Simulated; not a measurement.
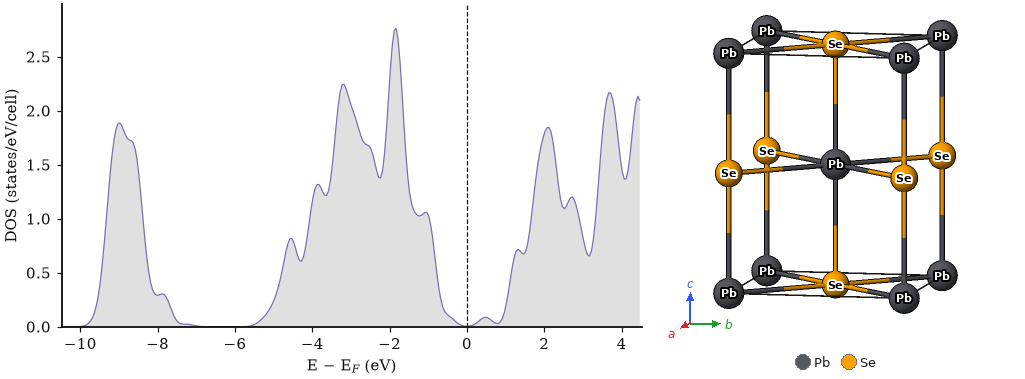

Write a caption that states what the plot shows.

Density of states of PbSe, space group I4/mmm, 2 atoms in the cell, rocksalt type, epitaxial (xy) strain +4.0%, beside the structure. Computed with an electronic-structure code: DFT, HSE06, plane waves, PAW, no spin polarisation, 6×6×6 k mesh, 420 eV cutoff. Energies are counted from the Fermi level, put mid-gap where there is a gap. The curve is built from the levels of the k mesh with Gaussians 0.4 eV wide, which also blur the band edges.

There is a gap; over the k points computed it is 0.96 eV (direct among those points). The upper group of valence states starts about 4.8 eV under the valence-band top (which lies at −0.5 eV on this axis), with a gap beneath it; it holds about 6 electrons a cell. Within the window shown, the tallest peak of the filled states lies 1.3 eV under the valence-band top, at about 2.8 states per eV and cell.

Spin-orbit coupling is left out, which matters for Pb.

Timing: the HSE06 single point behind this (2 atoms in its input) took 6.3 min (wall time) on 2 threads (processor not recorded). Command: `dft run input.yaml --threads 2 --pin off --max-ram 2211MiB --backend cpu --events-out ev --progress --plain --runs-dir out`. The program was a development build.
